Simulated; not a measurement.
## Electronic structure of TlSnI3 in real space

Input file:

```
crystal:
  lattice:
    - [5.8469021361, 0.0, 0.0]
    - [0.0, 5.8469021361, 0.0]
    - [0.0, 0.0, 5.8469021361]
  atoms:
    - { symbol: Tl, position: [0.5, 0.5, 0.5] }
    - { symbol: Sn, position: [0.0, 0.0, 0.0] }
    - { symbol: I, position: [0.0, 0.5, 0.5] }
    - { symbol: I, position: [0.5, 0.0, 0.5] }
    - { symbol: I, position: [0.5, 0.5, 0.0] }
basis:
  ecutwfc: 420
kpoints:
  mp_grid: { grid: [6, 6, 6] }
hamiltonian:
  xc: pbe
scf:
  occupations: { method: gaussian, width: 0.1 }
output:
  forces: true
  stress: true
  eigenvalues: true
  write_density: true
  write_potential: true
  elf: true
  volumetric_format: npy
relax:
  adjacent_minimum: "off"
  f_tol: 0.01
  max_steps: 80
  cell: { stress_tol: 0.05 }
```

Launched as:

```sh
dft run input.yaml --threads 1 --pin off --max-ram 2560MiB --backend cpu --events-out ev --progress --plain --runs-dir out
```

Below, planes, directions and counts refer to the conventional cell (a = 6.13 Å, b = 6.13 Å, c = 6.13 Å, α = 90.00°, β = 90.00°, γ = 90.00°).

The fields are those of the run's last geometry, not of the input's.

Space group Pm-3m; started from the cubic perovskite_221 prototype, which need not be the ambient phase.

The calculation used an electronic-structure code, DFT PBE, scalar-relativistic, plane waves, PAW.

In a PAW calculation such maps are meaningful between the atoms, not at the nuclei.

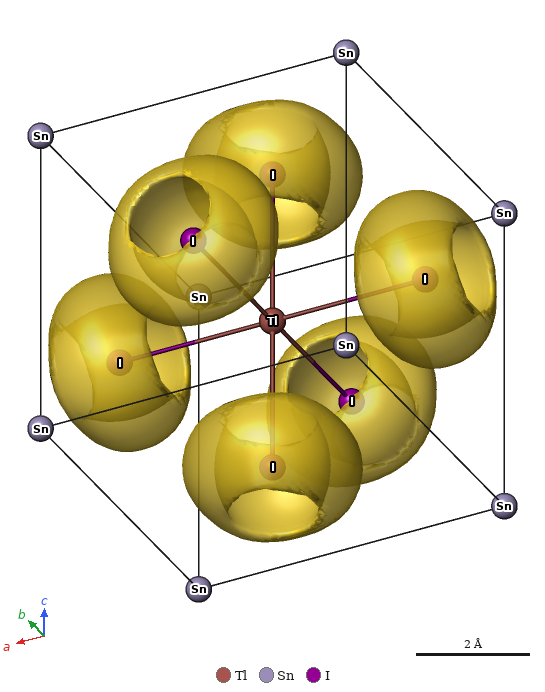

Figure 1. Isosurface of the electron localisation function at 0.7 (yellow), seen at an oblique angle. Only the valence region is drawn (cores and ρ < 0.01 e/Å³ removed). Sticks mark near contacts.

Q: Identify the bonds, lone pairs and shells in this picture.

A: The ELF exceeds this value in three regions wrapped around I (the valence shell of each), counted in one cell of 5 atoms. Regions shared between cells count once.


Tl–I (3.06 Å): the ELF is about 0.30 at the midpoint. Sn–I (4.33 Å): the ELF peaks at about 0.80 in the valence shell of I, 1.4 Å from its nucleus, and drops to about 0.10 between the two atoms.

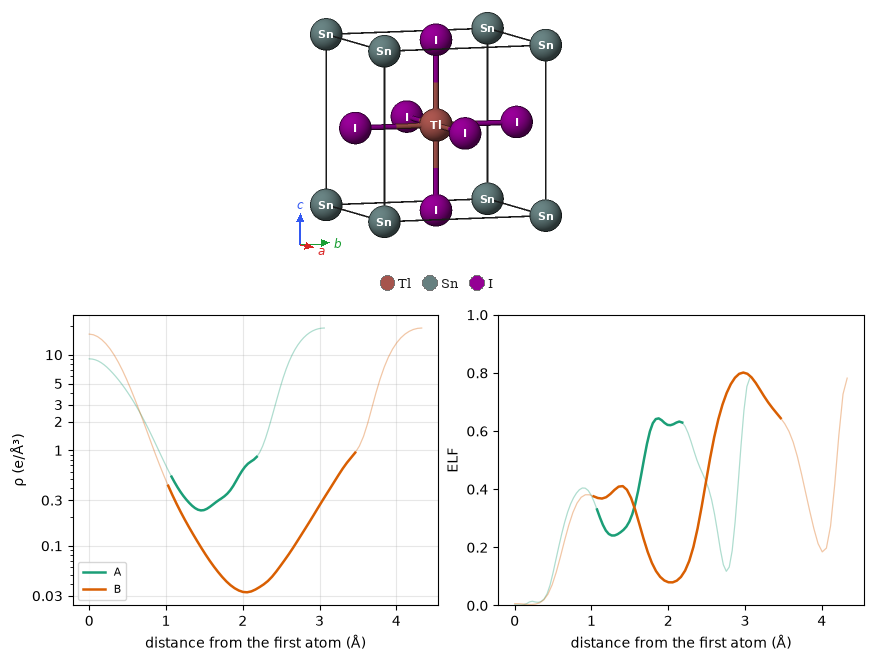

Figure 2. Valence electron density and electron localisation function along straight lines between neighbouring atoms. Thin, pale parts lie inside the atomic spheres. The structure is drawn too.

Q: Which curve belongs to which contact (Sn–I and Tl–I)? The first atom named is at distance zero.

A: Curve A: Tl–I (3.06 Å): ρ is about 0.24 e/Å³ halfway; the ELF is about 0.30 at the midpoint. Curve B: Sn–I (4.33 Å): ρ at the midpoint is about 0.03 e/Å³; the ELF peaks at about 0.80 in the valence shell of I, 1.4 Å from its nucleus, and drops to about 0.10 between the two atoms.

Q: Does the calculation give a band gap?

A: It has no gap at the Fermi level in this calculation.

Cost: the PBE cell relaxation behind this (5 atoms in its input) needed 81 s on one thread of Arm Neoverse V2, with a peak memory of 0.57 GiB. The host was shared with other jobs. The program was a development build.
